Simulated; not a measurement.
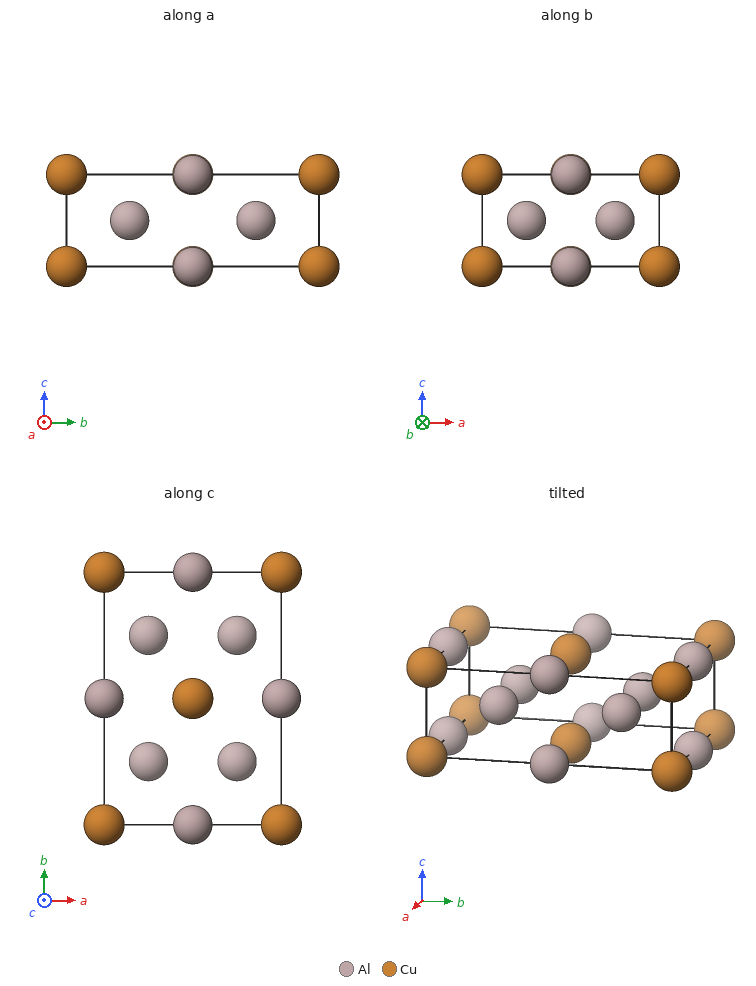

Shown here is a spheres-only view of the crystal, taken along the a axis, along the b axis, along the c axis and slightly off an axis. The conventional unit cell is outlined; an atom on or near a face, edge or corner is repeated at each equivalent position.

Lattice parameters: a = 5.472 Å, b = 7.793 Å, c = 2.838 Å, α = 90.00°, β = 90.00°, γ = 90.00°. Put a along x and b in the xy plane.

**Turn the picture into a POSCAR file.**

```
Al Cu
1.0
     5.472    0.000    0.000
     0.000    7.793    0.000
     0.000    0.000    2.838
Al Cu
6 2
Direct
  0.5000 0.0000 0.0000
  0.2500 0.7500 0.5000
  0.2500 0.2500 0.5000
  0.0000 0.5000 0.0000
  0.7500 0.2500 0.5000
  0.7500 0.7500 0.5000
  0.0000 0.0000 0.0000
  0.5000 0.5000 0.0000
```

The model was built from a structure type filled with these elements by a generator (whether the compound takes this form wasn't checked). What is shown is the relaxed result from DFT PBE, scalar-relativistic, plane waves, PAW.

Timing: the PBE cell relaxation behind this (8 atoms in its input) needed 8.2 min of wall time on one thread of Intel Xeon at 2.5 GHz (Skylake/Cascade Lake), with a peak memory of 0.54 GiB. The host was shared, so the time is rough. The program was a development build.
